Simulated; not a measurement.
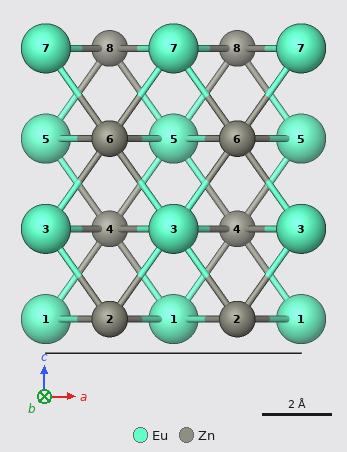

Starting structure of a slab of composition EuZn (cut from the Pm-3m phase). The picture is a ball-and-stick view of the 2 × 1 repeat of the cell, outlined in the plane, without the vacuum, seen along the b axis.

The slab is the (1 1 0) face of EuZn.

All numbers below come from an electronic-structure code, DFT PBE, scalar-relativistic, plane waves, PAW.

Input file:
```yaml
crystal:
  lattice:
    - [3.7430777905, 0.0, 0.0]
    - [0.0, 5.2935113763, 0.0]
    - [0.0, 0.0, 22.9402670644]
  atoms:
    - { symbol: Eu, position: [0.0, 0.5, 0.3269360369], spin: 7.46 }
    - { symbol: Zn, position: [0.5, 0.0, 0.3269360369] }
    - { symbol: Eu, position: [0.0, 0.0, 0.4423120123], spin: 7.46 }
    - { symbol: Zn, position: [0.5, 0.5, 0.4423120123] }
    - { symbol: Eu, position: [0.0, 0.5, 0.5576879877], spin: 7.46 }
    - { symbol: Zn, position: [0.5, 0.0, 0.5576879877] }
    - { symbol: Eu, position: [0.0, 0.0, 0.6730639631], spin: 7.46 }
    - { symbol: Zn, position: [0.5, 0.5, 0.6730639631] }
basis:
  ecutwfc: 420
kpoints:
  mp_grid: { grid: [9, 7, 1] }
hamiltonian:
  xc: pbe
scf:
  occupations: { method: gaussian, width: 0.1 }
  lower_state_search: "off"
output:
  forces: true
  eigenvalues: true
  populations: true
magnetization:
  spin_polarized: true
relax:
  adjacent_minimum: "off"
  f_tol: 0.02
  max_steps: 60
efield:
  axis: 3
  dipole_correction: true
  ramp_width: 0.04
checkpoint:
  read: start.run
  write: ck
  compress: false
  write_wavefunctions: false
  write_every: 100000
```

Command:
```bash
dft run input.yaml --threads 4 --pin off --max-ram 10240MiB --backend cpu --events-out ev --progress --plain --runs-dir out
```

Predict the outcome.

Answer. Over 3 geometry steps the energy falls by 45.8 meV per cell of the calculation. Largest force component: 0.21 eV/Å at the start, 0.012 eV/Å at the end. The largest moves relative to the layer's centre, 0.18 Å, are those of Zn2 and Zn8. Zn8 goes along the normal (−c). Largest moves by element: Zn 0.18 Å, Eu 0.04 Å. The cell stays as it was. Among the contacts that change: Eu5–Zn8 3.242 → 3.124 Å, Eu1–Zn4 3.242 → 3.181 Å, Eu3–Zn6 3.242 → 3.301 Å, Eu1–Zn2 3.242 → 3.249 Å. Among the angles between lasting bonds that change: Zn2–Eu1–Zn2 180.0° → 172.1°, Eu1–Zn2–Eu1 180.0° → 172.1°, Eu1–Zn2–Eu3 109.5° → 113.6°.

History of the run:

```csv
step,"E − E(0), meV/atom","largest force component, eV/Å"
0,0.00,0.2090
1,-3.72,0.0919
2,-5.56,0.0322
3,-5.73,0.0117
```

Final geometry:

```
CELL_PARAMETERS angstrom
3.74308 0.00000 0.00000
0.00000 5.29351 0.00000
0.00000 0.00000 22.94027
ATOMIC_POSITIONS crystal
Eu 0.00000 0.50000 0.32528
Zn 0.50000 0.00000 0.33500
Eu 0.00000 0.00000 0.44404
Zn 0.50000 0.50000 0.43740
Eu 0.00000 0.50000 0.55596
Zn 0.50000 0.00000 0.56260
Eu 0.00000 0.00000 0.67472
Zn 0.50000 0.50000 0.66500
```

The end point in the same view:

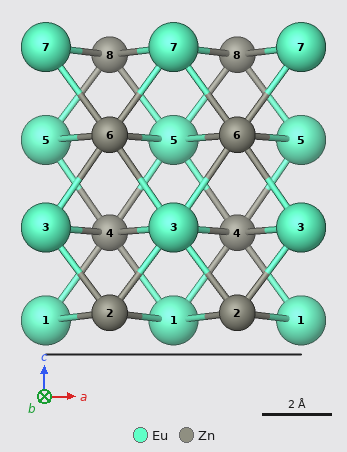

Limits of the set-up: 4f states are treated without a Hubbard U.

Run time: the PBE relaxation behind this (8 atoms in its input) took 4.2 min of wall time on 4 threads of Arm Neoverse V1, with a peak memory of 1.9 GiB. The host was shared, so the time is rough. The program was a development build.
